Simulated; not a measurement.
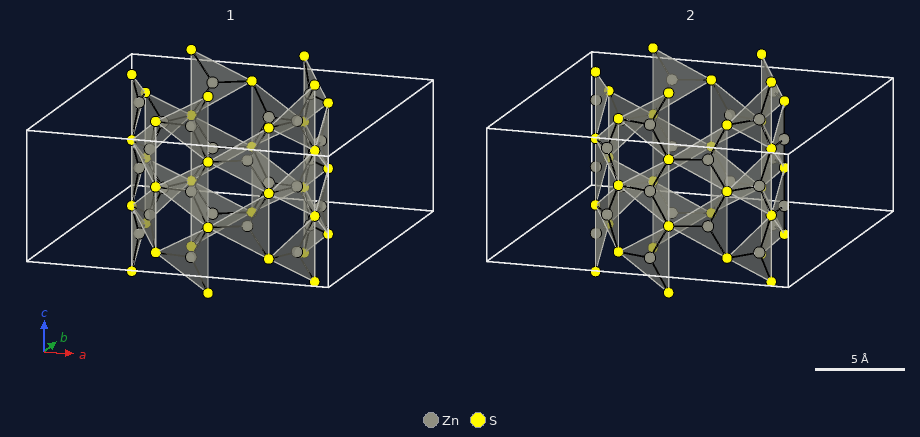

Two geometries of a wire of composition ZnS, drawn at one scale. One is the start of a relaxation, the other its converged end. A polyhedral model of the 2 repeat of the cell, with the vacuum cut short, seen slightly off an axis.

Theory: DFT PBE, scalar-relativistic, plane waves, PAW. Set-up: plane-wave cutoff 420 eV; k-point mesh 1 × 1 × 12; occupations gaussian; smearing width 0.05 eV; no spin polarisation; cell relaxed at fixed a, b, alpha, beta, gamma; force threshold 0.02 eV/Å; at most 45 steps.

> Which geometry has the lower energy?

Structure 1 is the relaxed one. Case: (5,5) tube. The energy falls by 1.107 eV per cell of the calculation in 4 accepted moves (5 points after the start). Largest force component: 0.52 eV/Å at the start, 0.0057 eV/Å at the end. At 1 point the geometry stayed and the basis and grid were re-selected for the new cell (energy shift of 2.4 meV per cell of the calculation at most each time). The largest moves relative to the structure's centre, 0.22 Å, are those of S atoms. By element the largest moves are S 0.22 Å, Zn 0.18 Å. Along the periodic axis the drawn cell goes c 7.772 → 7.652 Å (−1.5 %). Some distances before and after: S–Zn 2.227 → 2.251 Å, S–Zn 2.243 → 2.262 Å. Among the angles between lasting bonds that change: Zn–S–Zn 118.4° → 111.4°, S–Zn–S 120.1° → 115.5°, Zn–S–Zn 120.1° → 115.5°.

The PBE cell relaxation behind this (20 atoms in its input) took 3.7 min on 4 threads of Arm Neoverse V2, with a peak memory of 4.2 GiB. Command: `dft run input.yaml --threads 4 --pin off --max-ram 11264MiB --backend cpu --events-out ev --progress --plain --runs-dir out`. The host was shared, so the time is rough. The program was a development build.
